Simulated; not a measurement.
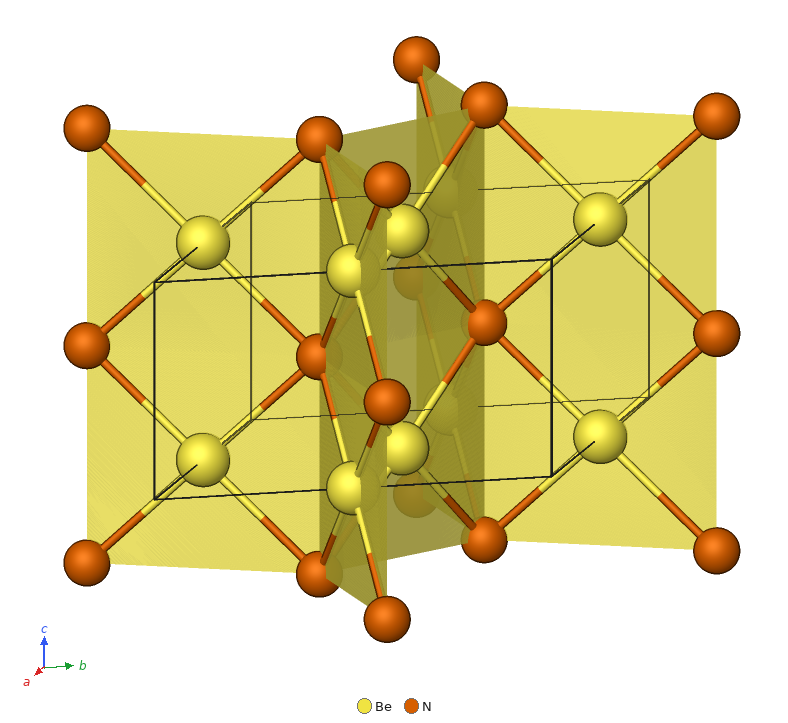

An orthographic polyhedral view of the structure, slightly off an axis. Lines trace the edges of the conventional unit cell. Some neighbours outside the box are added. Cell: a = 4.57 Å, b = 4.57 Å, c = 2.45 Å, α = 90.00°, β = 90.00°, γ = 120.00°.

Origin of the cell: a structure type filled with these elements by a generator (whether the compound takes this form wasn't checked). Earlier steps of the study may have refined or changed the cell and positions. It went into a calculation with the program.

Caption:

Its composition is Be₃N₂. Space group: P6/mmm (No. 191). Lattice: primitive hexagonal. Atoms per cell: 5 (3 Be, 2 N). The polyhedra are BeN4 squares; they share corners and edges. Each Be atom has four N in a square planar arrangement at about 1.8 Å around it. The N atoms are each bonded to six Be in a trigonal prismatic arrangement at about 1.8 Å. The bonds build a three-dimensional framework.

All computed values are from the program, DFT PBE, scalar-relativistic, plane waves, PAW. Settings: an energy cutoff of 420 eV, a 12×12×16 k-point grid, Gaussian smearing of 0.1 eV, no spin polarisation.

Metal or not?

No gap: in this calculation bands cross the Fermi level.

Give the Bader charge of each element.

Be +1.69 e; N -2.54 e.

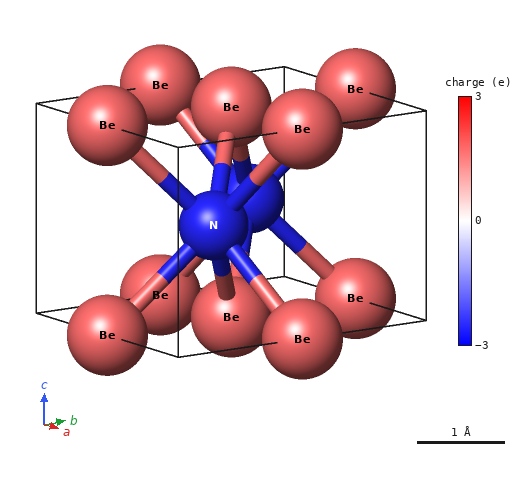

The atoms coloured by those charges. The run's cell of 5 atoms is drawn.

Does the calculation find this structure at rest?

Yes. All forces vanish to within 0.01 eV/Å. The pressure is 0.0 GPa, close to zero.

Time and hardware: the PBE single point behind this (5 atoms in its input) took 63 s on one thread of Intel Xeon Platinum 8259CL (Skylake/Cascade Lake), with a peak memory of 0.48 GiB. Command: `dft run input.yaml --threads 1 --pin off --max-ram 2048MiB --backend cpu --events-out ev --progress --plain --runs-dir out`. The host was shared with other jobs. The program was a development build.
